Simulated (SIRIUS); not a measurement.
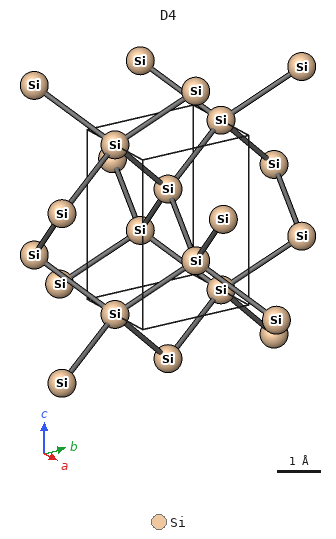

A crystal of Si (a generated structure, set up in P6_422), relaxed (cell and atoms) with several dispersion corrections. The picture shows the result with D4. A ball-and-stick model of the cell of the calculation, seen slightly off an axis.

Computed with SIRIUS 7.10.0: revPBE, dojo-sr-pbe-0.4.1-standard. Settings: plane-wave cutoff 489.8 eV; k-point mesh 6 × 6 × 5; occupations fermi-dirac; smearing width 0.05 eV; optimiser BFGS; no spin polarisation.

```
dispersion correction  volume (Å³/atom)  a (Å)  c (Å)
                   D4            17.139  3.833  4.042
                 none            18.180  3.910  4.119
                   D3                 ?      ?      ?
               D3(BJ)            17.056  3.829  4.030
```

Estimate the missing row from the others, and compare with the calculation.

Answer. With D3 the volume falls between D4 (17.139) and none (18.180). The calculation gives 17.916 Å³/atom (a = 3.898 Å, c = 4.084 Å). In order of volume: D3(BJ) < D4 < D3 < none; the spread is 6.6 %.

Whether another phase lies lower wasn't checked.

Wall time of the runs with 3 atoms in the input: revPBE cell relaxation, 50 s; revPBE+D3 cell relaxation, 81 s; revPBE+D4 cell relaxation, 91 s; revPBE+D3(BJ) cell relaxation, 1.8 min. They ran on one thread of Arm Neoverse V2. This isn't a like-for-like benchmark. The hosts were shared with other jobs.
